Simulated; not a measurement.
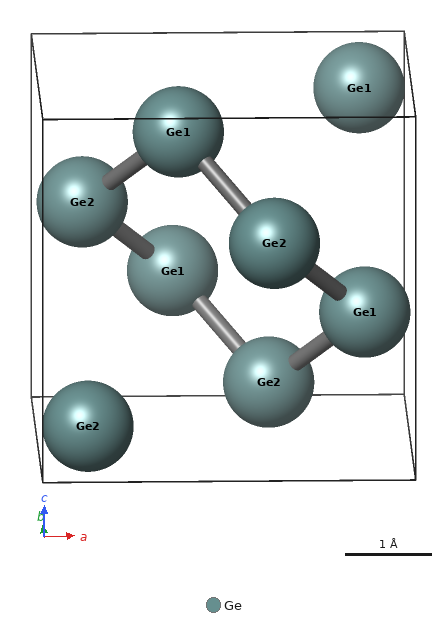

Fig. 1: The input geometry (ball-and-stick view of the cell 4 times as large as that of the calculation, set on its symmetry axes, seen at an oblique angle; atoms are numbered from 1 in the order of the input). Near neighbours in the crystal (not all of them lie inside the picture): Ge has 4 Ge at 1.88 Å.

**Band-structure calculation, with input and output: Ge**

System: Ge (Fd-3m, 2 atoms in the cell).
Method: DFT, PBEsol, PAW with the program's default frozen-core files, scalar-relativistic, no spin polarisation.

Its volume is 0.45 times that of the source entry. It belongs to a series of runs on one base structure; here: volume scaled by 0.45, PAW files. Figures and captions count atoms from 1; the log counts them from 0 in places.

Input file:
```yaml
crystal:
  lattice:
    - [0.0, 2.174748711, 2.174748711]
    - [2.174748711, 0.0, 2.174748711]
    - [2.174748711, 2.174748711, 0.0]
  atoms:
    - { symbol: Ge, position: [-0.125, -0.125, -0.125] }
    - { symbol: Ge, position: [0.125, 0.125, 0.125] }
kpoints:
  mp_grid: { grid: [13, 13, 13] }
  band_path:
    path:
      - [0.0, 0.0, 0.0]
      - [0.5, 0.0, 0.5]
      - [0.625, 0.25, 0.625]
      - [0.375, 0.375, 0.75]
      - [0.0, 0.0, 0.0]
      - [0.5, 0.5, 0.5]
      - [0.5, 0.25, 0.75]
      - [0.5, 0.0, 0.5]
    npoints: 8
scf:
  occupations: { method: fermi_dirac, width: 0.05 }
hamiltonian:
  xc: pbesol
  pseudopotentials: { kind: paw }
output:
  forces: true
  stress: true
  eigenvalues: true
  populations: true
  dos: { projected: true, de: 0.2, e_range: [-14, 8] }
  write_density: true
  write_potential: true
  elf: true
  volumetric_format: npy
```

Run on 1 thread of Intel Xeon (Granite Rapids), 32 GiB of memory available, shared host.

Launch command:
```bash
dft run input.yaml --threads 1 --pin off --max-ram 2048MiB --backend cpu --events-out ev --progress --plain --runs-dir out
```

Log:
```
Engine: dft, x86_64-unknown-linux-gnu
Pseudopotentials: kind: paw
Pseudopotential: Ge, paw, valence charge 14, recommended cutoff 420 eV (normal), Ge.paw
Functional definition: PBEsol
  exchange = pbesol_x
  correlation = pbesol_c
Crystal: 2 atoms, lattice volume = 20.571 Å³
Basis set: ecut = 420 eV, 411 PW (Γ), exchange–correlation on 48×48×48 points (8 copies of the dense FFT grid, shifted against one another)
Bands: 18, of which v1, the nominal top of the filled ones, is band 14 counted from 1 (13 counted from 0)
Symmetry: 48 space group operations
Space group: Fd-3m (ITA 227), of the structure as read, at distance tolerance 2.7e-5 Å
k-points: 84 of 2197
Non-local potential: Ge, projectors of the file, l = 0: 2, l = 1: 2, l = 2: 3, l = 3: 1
PAW form: soft (Blöchl's): semilocal exchange-correlation on the pseudo side does not see the compensation charge
PAW frozen core: Ge, regenerated for the run's functional, and the local potential with it (the file was generated under x = pbe(κ = 0.804, μ = 0.2195149727645171), c = pbe(β = 0.06672455060314922))
PAW one-centre angular grid: Ge, 590 points (default); XC on 64 Gauss nodes
Initial density: superposition of atomic densities (neutral atoms: chi_scale 0, normalization atom), corrected by the library's trained network
Initial wavefunctions: pseudopotential atomic-orbital guess
Functional: x = pbesol(κ = 0.804, μ = 0.12345679012345678), c = pbesol(β = 0.046)
SCF iter   1: F=—  HF=-8494.760995 eV  |F-HF|=—  |Δ(HF+E_count)|=         —  Δρ=1.03e-2  dr2=9.27e-3  ethr=1.77e-3  ⟨swp⟩=5.2  Hψ=6943  notcnv=0
preconditioner: auto → none  [metal: Δε(μ)=0.072 eV  Ē_g=28.621 eV  σ=0.050 eV  W_gap=0.34  n_scr=8 (ndim 8)  ℏωp=43.3 eV  f_vac=0.000  D(μ)=0.22/eV (n_scr^D=0)  sad-step TF]
SCF iter   2: F=—  HF=-8494.757956 eV  |F-HF|=—  |Δ(HF+E_count)|=   3.04e-3  Δρ=5.04e-3  dr2=3.33e-3  ethr=3.31e-5  ⟨swp⟩=3.0  Hψ=3612  notcnv=0
SCF iter   3: F=—  HF=-8494.756858 eV  |F-HF|=—  |Δ(HF+E_count)|=   1.10e-3  Δρ=1.61e-3  dr2=2.15e-4  ethr=1.19e-5  ⟨swp⟩=2.0  Hψ=1846  notcnv=0
SCF iter   4: F=—  HF=-8494.756744 eV  |F-HF|=—  |Δ(HF+E_count)|=   1.14e-4  Δρ=1.89e-4  dr2=2.93e-6  ethr=7.68e-7  ⟨swp⟩=2.0  Hψ=2383  notcnv=0
SCF iter   5: F=—  HF=-8494.756748 eV  |F-HF|=—  |Δ(HF+E_count)|=   4.23e-6  Δρ=1.52e-5  dr2=2.64e-8  ethr=1.05e-8  ⟨swp⟩=2.0  Hψ=2496  notcnv=0
SCF iter   6: F=-8494.756748 eV  HF=-8494.756748 eV  |F-HF|=4.57e-10  |Δ(HF+E_count)|=  4.40e-10  Δρ=5.86e-6  dr2=2.54e-9  ethr=9.42e-11  ⟨swp⟩=5.0  Hψ=8342  notcnv=0
SCF 1 converged in 6 iterations: F = -8494.756748 eV  dr2 = 2.54e-9
  greatest PAW one-centre occupation: 1.000 electrons in one spin orbital (limit 2), on the Ge atom at site 1 (counted from 0), in its partial waves of l = 2
```

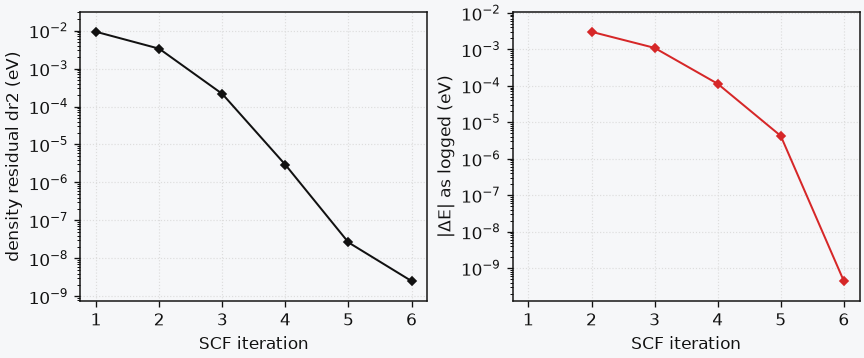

Fig. 2: Convergence of the self-consistent field: density residual dr2 and size of the energy change against the SCF iteration. The residual falls at every step.

```
NSCF: frozen V_eff on 57 k-points
SCF converged after 6 iterations
Free energy (F): -8494.756748 eV
Harris-Foulkes:  -8494.756748 eV  (|F-HF|=4.57e-10)
Internal energy: -8494.754828 eV  (E = F + TS)
E sigma→0 (E₀):  -8494.755788 eV
Entropy (-TS):   -0.001920 eV (-0.960 meV/atom)
Fermi energy:    23.532343 eV
--- Per-component energies (eV) ---
  E_band       = 42.830937
  E_kinetic    = 260.584206
  E_local      = -3686.953783  (includes V_loc(G=0)·N_el)
  E_nonlocal   = 855.109244
  E_hartree    = 1695.984581
  E_xc         = -168.056807
  E_vxc        = -152.457307  (∫ρ·V_xc dr)
  E_paw        = -3957.837835  (= ΣΔE_a)
  E_vpaw       = -625.420381  (= ΣTr[D̂ρ^β])
  E_aug_tail   = 0.000662  (compensation charges beyond the density's cutoff)
  E_ewald      = -3495.420969
  E_core_change = 1.835872  (= ΣΔE_core)
  E_smearing   = -0.001920  (= −TS)
  E_closure    = -0.000000  (closes the sum)
  Σ components = -8494.756748   (vs F -8494.756748, Δ=0.00e0)
--- Forces (eV/Å), atoms counted from 1 ---
  atom   1  Ge     0.00000000     0.00000000     0.00000000
  atom   2  Ge    -0.00000000    -0.00000000    -0.00000000
  max |Σ_I F_I| component: 1.16e-17 eV/Å
--- Stress (GPa, compression-positive) ---
      314.218659      -0.000000      -0.000000
       -0.000000     314.218659       0.000000
       -0.000000      -0.000000     314.218659
  P = ⅓ Tr σ = 314.2187 GPa (3142.187 kbar)
--- Band table (eV; the first three rows and the last of 84) ---
  k-point 0: bands = ["-4.4483", "-4.4483", "-4.4483", "-4.3276", "-4.3276", "-3.0524", "-3.0524", "-3.0524", "-2.7102", "-2.7102", "2.4604", "24.7812", "24.7812", "24.7812", "26.7645", "26.7645", "26.7645", "32.3477"]
  k-point 1: bands = ["-4.4847", "-4.4847", "-4.4436", "-4.2796", "-4.2796", "-3.0634", "-3.0633", "-3.0633", "-2.7034", "-2.7034", "2.6061", "22.8838", "24.2411", "24.2411", "27.3953", "27.3953", "27.6928", "32.6256"]
  k-point 2: bands = ["-4.5330", "-4.5330", "-4.4310", "-4.2012", "-4.2012", "-3.0942", "-3.0871", "-3.0871", "-2.6888", "-2.6888", "3.0442", "20.0584", "23.3764", "23.3764", "28.0899", "28.3711", "28.3711", "32.7867"]
  k-point 83: bands = ["-4.7345", "-4.7168", "-4.0459", "-3.8998", "-3.6976", "-3.5363", "-3.4413", "-3.3004", "-2.5047", "-2.4879", "10.4798", "11.9109", "14.3802", "15.3494", "28.7100", "29.2027", "31.1898", "32.7974"]
--- Löwdin populations: 2 sites ---
  site symbol       q [e]
     0     Ge     13.9731
     1     Ge     13.9731
  spilling = 0.001918 (of n_electrons = 28.000000)
```

File dos.tsv:
```
# E-E_F[eV]	g_bin_mean(E)[states/eV]	N(E)
# format = dft-dos/2
# fermi_ev = 23.532343
# fermi_mp_grid = 13 13 13
# fermi_mp_shift = 0 0 0
# tetrahedron_fermi_ev = 23.621381
# g_bin_mean(E): the states in a bin one row spacing wide, centred on E, divided by that spacing. States that the method places at a single energy (under output.dos.method: tetrahedron, those of a tetrahedron whose four corners have one energy) are counted whole in the row whose bin holds that energy (on the edge of two bins, in the lower row). The sum of g_bin_mean over a run of rows, times the row spacing, is the number of states from half a spacing under the first of them to half a spacing over the last (a plain sum, not the trapezoid rule).
-14.000000	2.741189e-1	2.176304e1
-13.800000	2.701883e-1	2.181772e1
-13.600000	2.579588e-1	2.187065e1
-13.400000	2.521820e-1	2.192023e1
-13.200000	2.399230e-1	2.197170e1
-13.000000	2.289356e-1	2.201842e1
-12.800000	2.000860e-1	2.206124e1
-12.600000	1.961607e-1	2.209856e1
-12.400000	2.633730e-1	2.214394e1
-12.200000	3.556202e-1	2.220480e1
-12.000000	4.950594e-1	2.228811e1
-11.800000	7.395021e-1	2.241080e1
-11.600000	6.956721e-1	2.256995e1
-11.400000	5.030211e-1	2.268170e1
-11.200000	4.416427e-1	2.277565e1
-11.000000	3.832997e-1	2.285792e1
-10.800000	3.406924e-1	2.292990e1
-10.600000	3.153683e-1	2.299506e1
-10.400000	3.035538e-1	2.305673e1
-10.200000	2.916150e-1	2.311645e1
-10.000000	2.636857e-1	2.317242e1
-9.800000	2.484229e-1	2.322233e1
-9.600000	3.189352e-1	2.327695e1
-9.400000	3.861133e-1	2.334954e1
-9.200000	5.926011e-1	2.343696e1
-9.000000	5.209765e-1	2.355995e1
-8.800000	5.057289e-1	2.366198e1
-8.600000	4.827932e-1	2.376132e1
-8.400000	4.843307e-1	2.385679e1
-8.200000	5.027692e-1	2.395509e1
-8.000000	5.268704e-1	2.405985e1
-7.800000	5.492602e-1	2.416537e1
-7.600000	5.386312e-1	2.427608e1
-7.400000	5.307514e-1	2.438259e1
-7.200000	5.350776e-1	2.448881e1
-7.000000	5.745414e-1	2.459981e1
-6.800000	6.346194e-1	2.472022e1
-6.600000	6.511277e-1	2.484851e1
-6.400000	7.197027e-1	2.498560e1
-6.200000	7.327914e-1	2.513273e1
-6.000000	7.261690e-1	2.527943e1
-5.800000	6.781332e-1	2.541864e1
-5.600000	6.674413e-1	2.555292e1
-5.400000	6.636810e-1	2.568593e1
-5.200000	6.525196e-1	2.581787e1
-5.000000	6.372863e-1	2.594688e1
-4.800000	6.213268e-1	2.607275e1
-4.600000	6.065893e-1	2.619536e1
-4.400000	6.063289e-1	2.631625e1
-4.200000	6.005431e-1	2.643763e1
-4.000000	5.810559e-1	2.655573e1
-3.800000	5.595359e-1	2.666996e1
-3.600000	5.366068e-1	2.677941e1
-3.400000	5.208748e-1	2.688502e1
-3.200000	5.131322e-1	2.698816e1
-3.000000	5.122030e-1	2.709065e1
-2.800000	5.036887e-1	2.719277e1
-2.600000	4.780971e-1	2.729100e1
-2.400000	4.536145e-1	2.738443e1
-2.200000	3.997188e-1	2.747072e1
-2.000000	3.311003e-1	2.754369e1
-1.800000	2.866993e-1	2.760450e1
-1.600000	2.564586e-1	2.765886e1
-1.400000	2.272049e-1	2.770704e1
-1.200000	2.114602e-1	2.775058e1
-1.000000	1.940760e-1	2.779142e1
-0.800000	1.721985e-1	2.782803e1
-0.600000	1.528939e-1	2.786037e1
-0.400000	1.798205e-1	2.789256e1
-0.200000	2.072636e-1	2.793098e1
0.000000	2.513439e-1	2.797671e1
0.200000	2.913894e-1	2.803119e1
0.400000	3.283854e-1	2.809305e1
0.600000	3.853828e-1	2.816402e1
0.800000	3.942404e-1	2.824447e1
1.000000	3.733699e-1	2.832008e1
1.200000	3.883433e-1	2.839584e1
1.400000	4.134572e-1	2.847578e1
1.600000	4.450932e-1	2.856158e1
1.800000	4.787107e-1	2.865393e1
2.000000	5.115406e-1	2.875301e1
2.200000	5.435349e-1	2.885846e1
2.400000	5.927813e-1	2.897123e1
2.600000	6.856561e-1	2.909789e1
2.800000	7.761541e-1	2.924534e1
3.000000	8.364637e-1	2.940744e1
3.200000	8.683568e-1	2.957723e1
3.400000	8.828860e-1	2.975461e1
3.600000	8.949896e-1	2.993055e1
3.800000	6.772696e-1	3.009300e1
4.000000	5.596436e-1	3.021475e1
4.200000	5.021465e-1	3.031913e1
4.400000	5.002700e-1	3.041950e1
4.600000	5.267575e-1	3.051604e1
4.800000	5.799993e-1	3.063092e1
5.000000	6.936203e-1	3.075518e1
5.200000	9.831710e-1	3.091745e1
5.400000	1.329462e0	3.115546e1
5.600000	1.204573e0	3.141773e1
5.800000	8.633833e-1	3.162651e1
6.000000	6.539504e-1	3.177332e1
6.200000	5.857604e-1	3.189581e1
6.400000	5.318290e-1	3.200779e1
6.600000	5.261500e-1	3.211185e1
6.800000	4.487082e-1	3.221079e1
7.000000	4.748427e-1	3.230019e1
7.200000	6.189338e-1	3.240663e1
7.400000	8.595647e-1	3.255455e1
7.600000	8.138012e-1	3.272522e1
7.800000	8.488287e-1	3.289209e1
8.000000	8.371989e-1	3.306201e1
```

File populations.tsv:
```
# site	symbol	l	j	q
# orbitals = lowdin
# n_electrons = 28.000000
# spilling = 0.001918
0	Ge	0_4S	-	0.962301
0	Ge	1_4P	-	3.038574
0	Ge	2_3D	-	9.972271
1	Ge	0_4S	-	0.962301
1	Ge	1_4P	-	3.038574
1	Ge	2_3D	-	9.972271
```

File rho_z.tsv:
```
# z_ang	rho[e/angstrom^3]
# format = dft-planar-average/11
# lattice	0.000000000	2.174748711	2.174748711
# lattice	2.174748711	0.000000000	2.174748711
# lattice	2.174748711	2.174748711	0.000000000
# sites	2
# site	32	-0.543687178	-0.543687178	-0.543687178
# site	32	0.543687178	0.543687178	0.543687178
0.000000	2.076803e0
0.128148	2.231470e0
0.256297	2.530824e0
0.384445	2.628383e0
0.512593	2.325201e0
0.640741	1.748757e0
0.768890	1.177567e0
0.897038	7.767124e-1
1.025186	5.492254e-1
1.153335	4.331558e-1
1.281483	3.751431e-1
1.409631	3.483236e-1
1.537780	3.408808e-1
1.665928	3.483236e-1
1.794076	3.751431e-1
1.922224	4.331558e-1
2.050373	5.492254e-1
2.178521	7.767124e-1
2.306669	1.177567e0
2.434818	1.748757e0
2.562966	2.325201e0
2.691114	2.628383e0
2.819263	2.530824e0
2.947411	2.231470e0
```

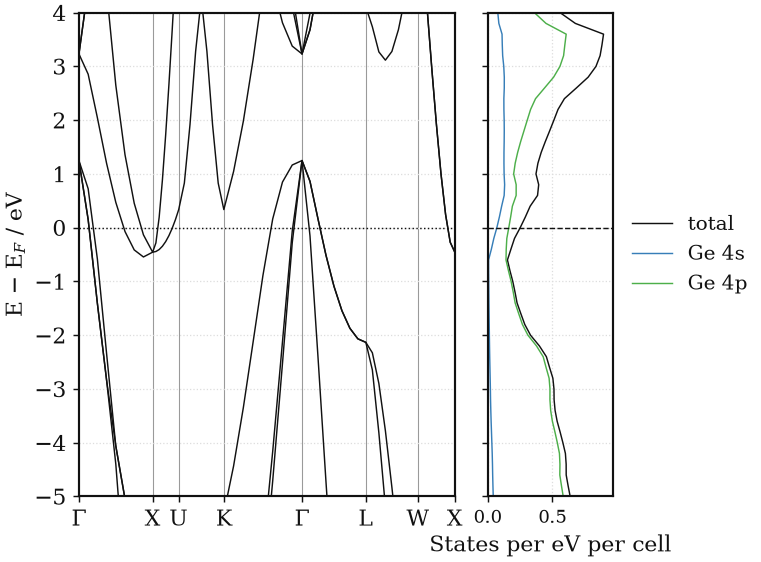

Fig. 3: Band structure along Γ–X–U–K–Γ–L–W–X and density of states (projected on Löwdin-orthogonalised atomic shells), with energies from the Fermi level. Bands cross the Fermi level: a metal at this level of theory.

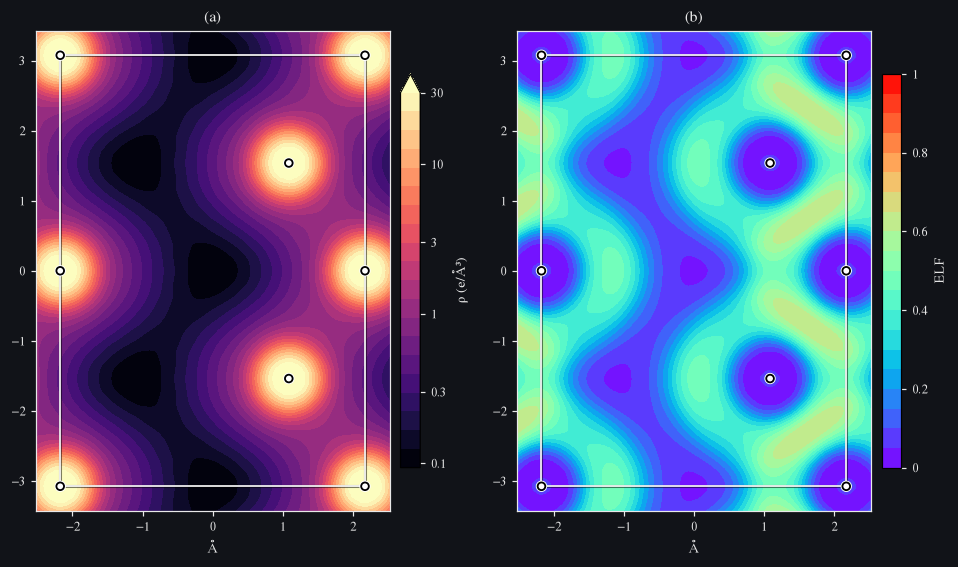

Fig. 4: (a) valence electron density; (b) ELF on the (101) plane of the conventional cell. Circles mark the nuclei in the plane (Ge). Atoms in the plane: Ge. Ge–Ge (1.88 Å): ρ is about 1.2 e/Å³ halfway; the ELF peaks at about 0.65 between the atoms. Away from the nuclei the density in this plane falls to 0.09 e/Å³ at its lowest. The strong features right at Ge lie inside the PAW spheres (semicore, d or f shells) and say nothing about bonding. In a PAW calculation such maps are meaningful between the atoms, not at the nuclei.

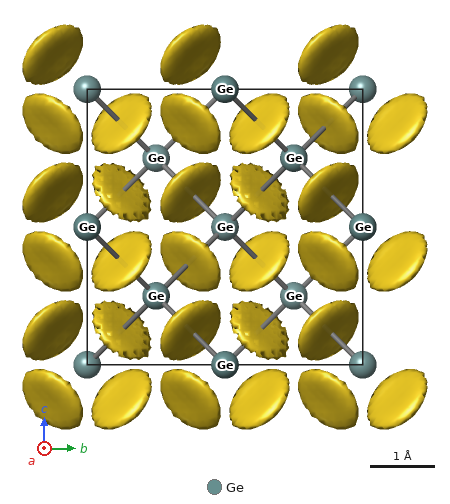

Fig. 5: Isosurface of the electron localisation function at 0.6 (yellow), seen along the a axis. Core shells and regions of very low density are left out. Sticks mark near contacts. The outline is the cell set on symmetry axes. Along the contacts the grid gives the following. Ge–Ge (1.88 Å): the ELF peaks at about 0.65 between the atoms.

Summary:

| quantity | value |
| --- | --- |
| outcome | converged |
| space group (tolerance 0.01 Å) | Fd-3m (227) |
| electrons treated | 28 |
| free energy | −8494.7567 eV |
| Fermi energy | 23.532 eV |
| pressure | 314.22 GPa |
| electronic character | metal |
| largest force (length of the vector) | under 0.001 eV/Å |
| wall time | 1.5 s |
| peak memory | 0.34 GiB |

Remarks:

The cell is under a pressure of 314 GPa at this level, so it is not at its volume of zero pressure.
